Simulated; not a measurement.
System: KCl, space group P6_3/mmc, 4 atoms in the cell, relaxed with r2SCAN; a = 5.344 Å, c = 6.239 Å (hexagonal axes). Starting point: PBE, built-in PAW set, no spin polarisation, no spin-orbit coupling, 6×6×2 k mesh, 420 eV cutoff, fixed occupations. Many-body step: G0W0 with empty bands 460, screening cutoff 120 eV and frequency treatment contour deformation.

In PBE the smallest gap over these k points is 4.77 eV, with direct gaps of 4.77 eV at Γ, 6.41 eV at A and 6.44 eV at K.

**What does G0W0 give?**

Over the k points that were corrected, the smallest gap goes from 4.77 eV in PBE (direct at Γ) to 7.57 eV in G0W0 (direct at Γ), a change of +2.80 eV (+59 %). Counted from the valence top, the lowest empty level moves by +2.80 eV at Γ, +2.90 eV at A and +2.98 eV at K; over the 14 points that were corrected the shifts run from +2.80 to +3.04 eV: a spread of 0.24 eV on a mean of 2.90 eV, so one scissor shift describes this level only roughly. The quasiparticle weight (renormalisation factor) lies between 0.80 and 0.88 for the top filled and first empty levels.

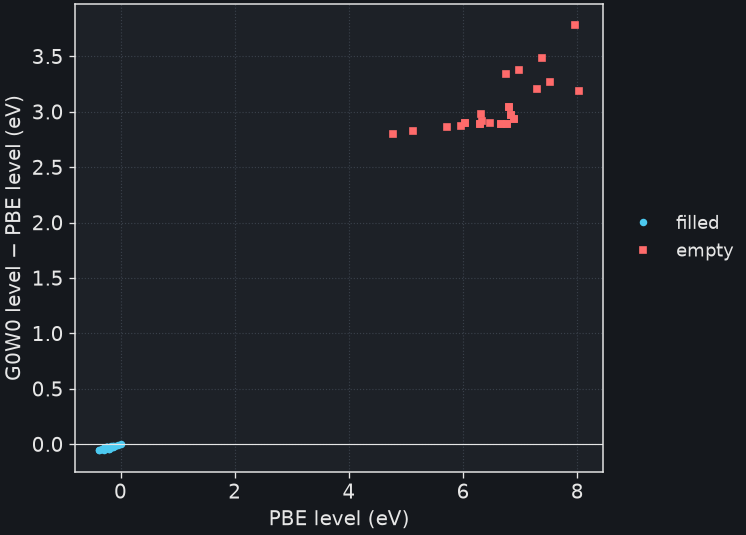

Change of each level from PBE to G0W0 against its PBE energy, both sets counted from their own valence top.

```
k point  PBE direct gap (eV)  G0W0 direct gap (eV)
      Γ                 4.77                  7.57
      A                 6.41                  9.36
      K                 6.44                  9.44
```

The k mesh is coarse (spacing up to 0.50 Å⁻¹), so the values aren't converged. The usual form of KCl is rocksalt. Bands, cutoffs and mesh are finite, so these values aren't at the basis limit.

Timing: the run behind this (4 atoms in its input) took 10 min of wall time on 2 threads (processor not recorded). The program was a development build.
